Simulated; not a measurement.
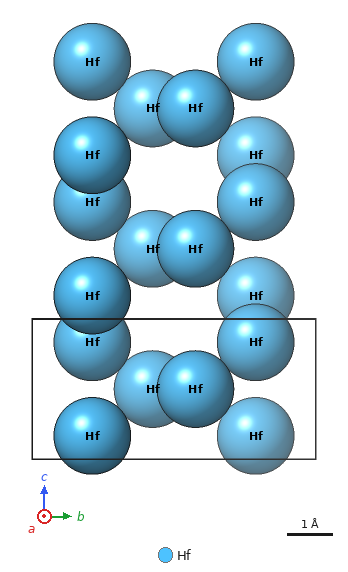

A crystal of Hf (built on the random type) (coarse preliminary run), before the relaxation. A spheres-only model of the cell of the calculation, repeated 1 × 1 × 3 with one cell outlined, seen along the a axis.

Case: random cell with space group P6_422 (No. 181).

Computed with DFT PBE, scalar-relativistic, plane waves, PAW.

Input
```yaml
crystal:
  lattice:
    - [7.3794595529, 0.0, 0.0]
    - [-3.6897297765, 6.390799439, 0.0]
    - [0.0, 0.0, 3.1590123326]
  atoms:
    - { symbol: Hf, position: [0.2122653039, 0.4245306078, 0.5] }
    - { symbol: Hf, position: [0.2122653039, 0.7877346961, 0.1666666667] }
    - { symbol: Hf, position: [0.4245306078, 0.2122653039, 0.8333333333] }
    - { symbol: Hf, position: [0.5754693922, 0.7877346961, 0.8333333333] }
    - { symbol: Hf, position: [0.7877346961, 0.2122653039, 0.1666666667] }
    - { symbol: Hf, position: [0.7877346961, 0.5754693922, 0.5] }
basis:
  ecutwfc: 420
kpoints:
  mp_grid: { grid: [3, 3, 6] }
hamiltonian:
  xc: pbe
scf:
  occupations: { method: gaussian, width: 0.1 }
  lower_state_search: "off"
output:
  forces: true
  stress: true
  eigenvalues: true
relax:
  adjacent_minimum: "off"
  f_tol: 0.04
  max_steps: 70
  cell: { stress_tol: 0.4 }
```

Question: Predict the outcome.

Answer: Over 1 accepted move (3 points after the start) the energy falls by 0.6 meV per atom. The largest force component goes from 0.09 to 0.0016 eV/Å. Pressure: −0.64 GPa at the start and 0.00 GPa at the end. The line search rejected the trial step at point 1 of the run, counted from 0. The SCF was repeated once at an unchanged geometry on a basis and grid sized afresh for the cell, which shifted the energy by less than 0.05 meV per atom at most. The largest moves relative to the cell, 0.006 Å, are those of Hf1, Hf2, Hf3, Hf4, Hf5 and Hf6. Hf5 goes along [−1 1 0]. The volume changes by −0.6 %, with a = b 7.379 → 7.374 Å (−0.1 %), c 3.159 → 3.145 Å (−0.4 %). Some distances before and after: Hf1–Hf2 3.409 → 3.393 Å, Hf1–Hf1 3.159 → 3.145 Å, Hf1–Hf2 (another image) 2.880 → 2.867 Å. The space group stays P6_422 (No. 181).

History of the run:

```tsv
step	E − E(0), meV/atom	largest force component, eV/Å	pressure, GPa	volume, Å³/atom	note
0	0.00	0.0900	-0.64	24.830	
1	0.59	0.1299	1.05	24.439	rejected
2	-0.67	0.0017	0.00	24.684	
3	-0.63	0.0016	0.00	24.684	same geometry, new basis
```

Final geometry:

```
Hf
1.0
     7.37418    0.00000    0.00000
    -3.68709    6.38623    0.00000
     0.00000    0.00000    3.14489
Hf
6
Direct
  0.21272 0.42544 0.50000
  0.21272 0.78728 0.16667
  0.42544 0.21272 0.83333
  0.57456 0.78728 0.83333
  0.78728 0.21272 0.16667
  0.78728 0.57456 0.50000
```

Timing: the PBE cell relaxation behind this (6 atoms in its input) needed 82 s of wall time on one thread (processor not recorded). The program was a development build.
